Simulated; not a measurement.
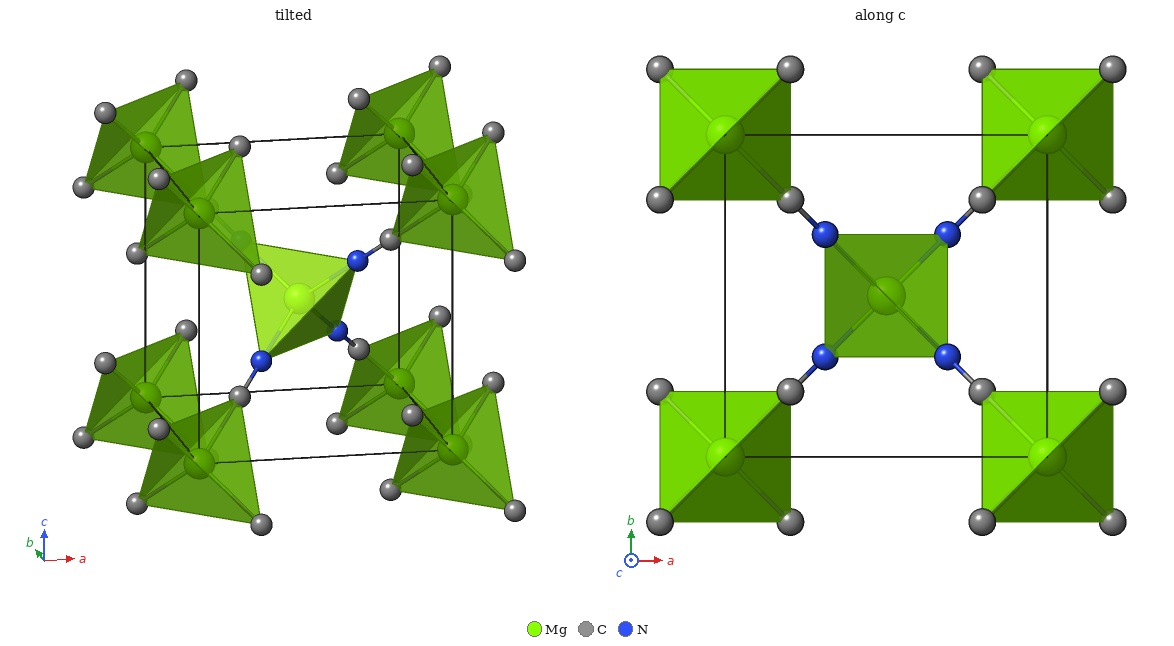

An orthographic polyhedral view of the structure, slightly off an axis and along the c axis. Lines trace the edges of the conventional unit cell. A few atoms beyond the faces are included.

MgC$_{2}$N$_{2}$, space group P-43m (No. 215), a = 6.23 Å, b = 6.23 Å, c = 6.23 Å, α = 90.00°, β = 90.00°, γ = 90.00°.

Electronic-structure method: unnamed code, DFT PBE, scalar-relativistic, plane waves, PAW. Parameters: a basis cut at 420 eV, k-point mesh 4×4×4, Gaussian smearing of 0.02 eV, no spin polarisation.

Is it conducting or gapped at this level?

Answer. An insulator at this level, with a gap of 6.35 eV on the k-mesh (the true edges may lie between mesh points, so the gap can be somewhat smaller).

Starting structure: a structure type filled with these elements by a generator (whether the compound takes this form wasn't checked). It is drawn as it came out of a relaxation with the program, DFT PBE, scalar-relativistic, plane waves, PAW.

The PBE cell relaxation behind this (10 atoms in its input) took 60 s (wall time) on one thread of Arm Neoverse N1, with a peak memory of 0.47 GiB. The host was shared, so the time is rough. The program was a development build.
